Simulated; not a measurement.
System: In (space group P6/mmm).

Computed with an electronic-structure code: plane-wave DFT, scalar-relativistic PAW made under PBE with cores redone for the functional, no dispersion; the given relaxed cell is scaled uniformly, energy at zero smearing counts from the unscaled cell, pressure at the given Fermi-Dirac smearing is positive in compression. All runs: no spin polarisation.

```json
{"setting": "wave cutoff", "value": "420 eV"}
{"setting": "smearing width", "value": "0.1 eV"}
```

Settings that differ: RPBE: k mesh 8×8×11; PBEsol: k mesh 8×8×11; BLYP: k mesh 8×8×10; LDA: k mesh 8×8×11; V(given) differs: RPBE 29.27 Å³/atom, PBEsol 25.94 Å³/atom, BLYP 31.49 Å³/atom, LDA 24.97 Å³/atom.

Describe the result: the energy change per atom against V/V(given), with one curve for each functional. The cases: RPBE; PBEsol; BLYP; LDA.

The fitted equilibrium volumes, smallest first, are LDA 24.96, PBEsol 25.95, RPBE 29.37, BLYP 31.67 Å³/atom. The fitted bulk moduli, smallest first, are BLYP 21.2, RPBE 27.7, PBEsol 42.5, LDA 47.4 GPa.

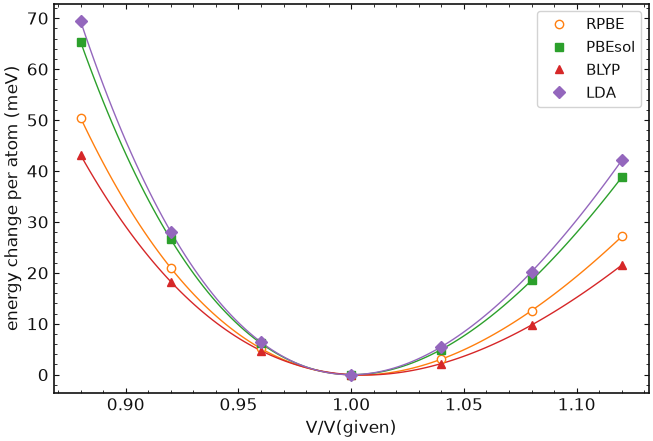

Timing: 28 timed runs behind this (inputs of 3 atoms) took 2 to 4.4 s of wall time each (median 3.1 s), on 2 threads of Arm Neoverse V2 (where recorded). Among them: RPBE equation of state (7 runs), 2.8 to 4.4 s each; BLYP equation of state (7 runs), 3 to 4.2 s each. This isn't a like-for-like benchmark. Some hosts were shared, and the program was a development build.
